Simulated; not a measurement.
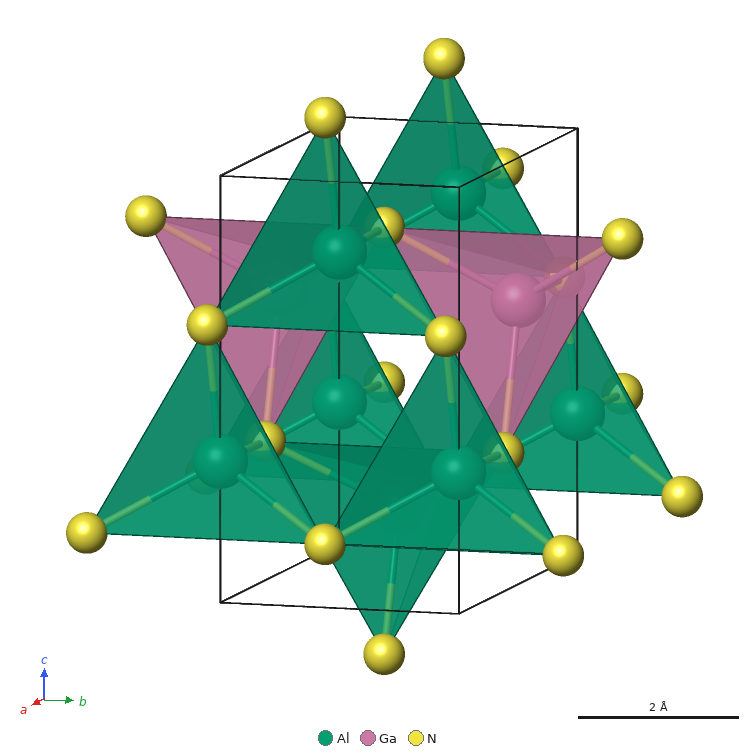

Crystal structure, polyhedral style, seen slightly off an axis. The wireframe shows the conventional unit cell. Some neighbours outside the box are added.

Al₃GaN₄, space group Pm (No. 6), a = 5.038 Å, b = 3.125 Å, c = 5.410 Å, α = 90.00°, β = 90.04°, γ = 90.00°. The structure was taken from a structure type filled with these elements by a generator (whether the compound takes this form wasn't checked). Earlier steps of the study may have refined or changed the cell and positions. It was run through an electronic-structure code as a DFT input.

This one geometry was computed with an electronic-structure code (DFT, plane waves, PAW) at five levels of theory: PBE with spin-orbit coupling, PBE, HSE06, r2SCAN and PBE0. It was relaxed beforehand with r2SCAN.

Which level gives the highest pressure at this volume, and what does that say about its equilibrium volume?

Answer. Highest: PBE with spin-orbit coupling (5.0 GPa) and PBE (5.1 GPa), which points to the largest equilibrium volume. Lowest, with the smallest volume: HSE06 (-0.5 GPa) and PBE0 (-0.6 GPa). Levels within 0.5 GPa of each other can't be told apart.

How does the band gap change with the level of theory?

Answer. PBE with spin-orbit coupling: a gap of 3.57 eV, indirect, though the smallest direct gap is only 2 meV larger; PBE: a gap of 3.58 eV, direct; r2SCAN: a gap of 4.15 eV, direct; HSE06: a gap of 4.93 eV, direct; PBE0: a gap of 5.65 eV, direct.

Collect the results in a table.

Answer.
| level | cutoff (eV) | k-mesh of the run's cell | gap (eV) | pressure (GPa) |
| --- | --- | --- | --- | --- |
| PBE with spin-orbit coupling | 420 | 6×8×6 | 3.57 | 5.0 |
| PBE | 420 | 6×8×6 | 3.58 | 5.1 |
| HSE06 | 420 | 4×6×4 | 4.93 | -0.5 |
| r2SCAN | 500 | 6×8×6 | 4.15 | 0.0 |
| PBE0 | 420 | 4×6×4 | 5.65 | -0.6 |

Gaps are taken on the k-mesh, the band path or extra points of each run.

Run times: 5 timed runs behind this (inputs of 8 atoms) needed 8.6 s to 1.8 min of wall time each (median 46 s), on 4 threads of Arm Neoverse V2. Among them: PBE band structure, 8.6 s; r2SCAN single point, 14 s; HSE06 single point, 94 s; PBE0 single point, 1.8 min. Launch command: `dft run input.yaml --threads 4 --pin off --max-ram 6451MiB --backend cpu --events-out ev --progress --plain --runs-dir out`. The times give a sense of scale, and aren't a controlled comparison. The hosts were shared, and the program was a development build.
